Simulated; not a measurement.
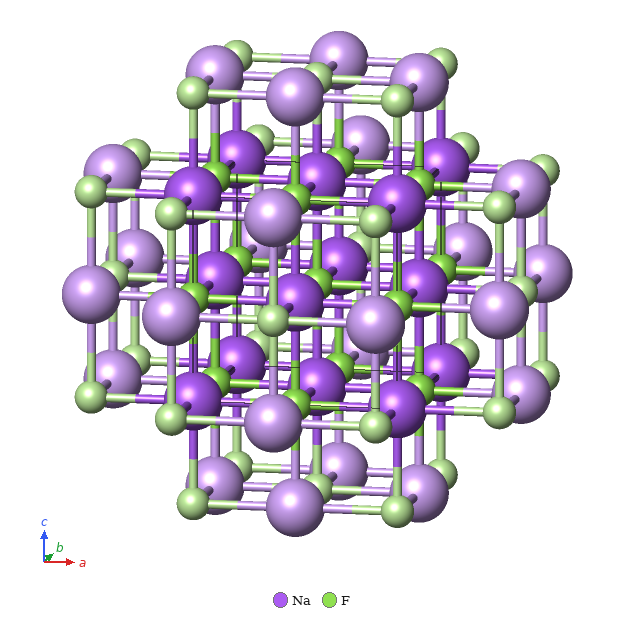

The structure above is drawn in ball-and-stick style and viewed slightly off an axis. The conventional unit cell is outlined; an atom on or near a face, edge or corner is repeated at each equivalent position. The bonded neighbours beyond the faces are included, in fainter colours.

NaF, rock salt (NaCl type), space group Fm-3m (No. 225), a = 4.594 Å, b = 4.594 Å, c = 4.594 Å, α = 90.00°, β = 90.00°, γ = 90.00°. Its origin is a structure type filled with these elements by a generator (whether the compound takes this form wasn't checked). Earlier steps of the study, as a rule a relaxation of our own, may have changed the cell and positions, so they can lie some per cent off the listed ones. The program was used for an electronic-structure calculation on it.

This one geometry was computed with an electronic-structure code (DFT, plane waves, PAW) at four levels of theory: r2SCAN, HSE06, PBE0 and PBE. It was relaxed beforehand with r2SCAN.

Q: Which level gives the highest pressure at this volume, and what does that say about its equilibrium volume?

A: Highest: PBE (3.6 GPa), which points to the largest equilibrium volume. Lowest, with the smallest volume: r2SCAN (0.0 GPa). Levels within 0.5 GPa of each other can't be told apart.

Q: How does the band gap change with the level of theory?

A: PBE: a gap of 6.46 eV, direct; r2SCAN: a gap of 7.28 eV, direct; HSE06: a gap of 8.63 eV, direct; PBE0: a gap of 9.40 eV, direct.

Q: Collect the results in a table.

A:
| level | cutoff (eV) | k-mesh of the run's cell | gap (eV) | pressure (GPa) |
| --- | --- | --- | --- | --- |
| r2SCAN | 500 | 10×10×10 | 7.28 | 0.0 |
| HSE06 | 420 | 6×6×6 | 8.63 | 1.5 |
| PBE0 | 420 | 6×6×6 | 9.40 | 1.4 |
| PBE | 420 | 10×10×10 | 6.46 | 3.6 |

Gaps are taken on the k-mesh, the band path or extra points of each run.

Wall time of the runs with 2 atoms in the input: PBE band structure, 0.97 s; r2SCAN single point, 1.6 s; PBE0 single point, 15 s; HSE06 single point, 15 s. They ran on 2 threads of Arm Neoverse V1. Launch command: `dft run input.yaml --threads 2 --pin off --max-ram 2211MiB --backend cpu --events-out ev --progress --plain --runs-dir out`. Each time covers all that its run computed. The hosts were shared, and the program was a development build.
